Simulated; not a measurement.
System: NiAs-type BeS, space group P6_3/mmc, 4 atoms in the cell, relaxed with r2SCAN; a = 3.300 Å, c = 5.255 Å (hexagonal axes). Starting point: PBE, built-in PAW set, no spin polarisation, no spin-orbit coupling, 6×6×4 k mesh, 420 eV cutoff, fixed occupations. Many-body step: G0W0 with empty bands 367, screening cutoff 220 eV and frequency treatment contour deformation.

In PBE the smallest gap over these k points is 1.46 eV, with direct gaps of 3.45 eV at Γ, 3.74 eV at M and 5.17 eV at K.

Q: What does G0W0 give?

A: Over the k points that were corrected, the smallest gap goes from 1.46 eV in PBE (Γ to K) to 2.30 eV in G0W0 (Γ to K), a change of +0.84 eV (+58 %). Counted from the valence top, the lowest empty level moves by +0.99 eV at Γ, +0.86 eV at M and +0.84 eV at K; over the 14 points that were corrected the shifts run from +0.84 to +1.02 eV: a spread of 0.18 eV on a mean of 0.94 eV, so one scissor shift describes this level only roughly. Only two empty levels a point were corrected, so a higher one could drop under them. Down to 3.7 eV under the top, the filled levels keep their depth under the top to within 0.08 eV.

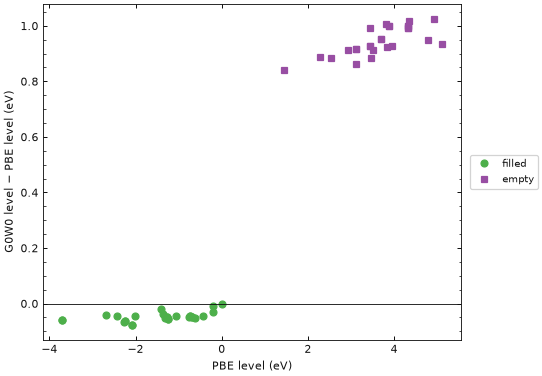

Change of each level from PBE to G0W0 against its PBE energy, both sets counted from their own valence top. Levels over 8 eV under the top or 5 eV above the conduction bottom aren't drawn.

| k point | PBE direct gap (eV) | G0W0 direct gap (eV) |
| --- | --- | --- |
| Γ | 3.45 | 4.44 |
| M | 3.74 | 4.65 |
| K | 5.17 | 6.06 |

The k mesh is thin for GW. The usual form of BeS is zincblende. Bands, cutoffs and mesh are finite, so these values aren't at the basis limit.

Timing: the run behind this (4 atoms in its input) took 7.7 min of wall time on 2 threads of Arm Neoverse V1, with a peak memory of 0.98 GiB. Launch command: `dft run input.yaml --threads 2 --pin off --max-ram 2211MiB --backend cpu --events-out ev --progress --plain --runs-dir out`. The host was shared, and the program was a development build.
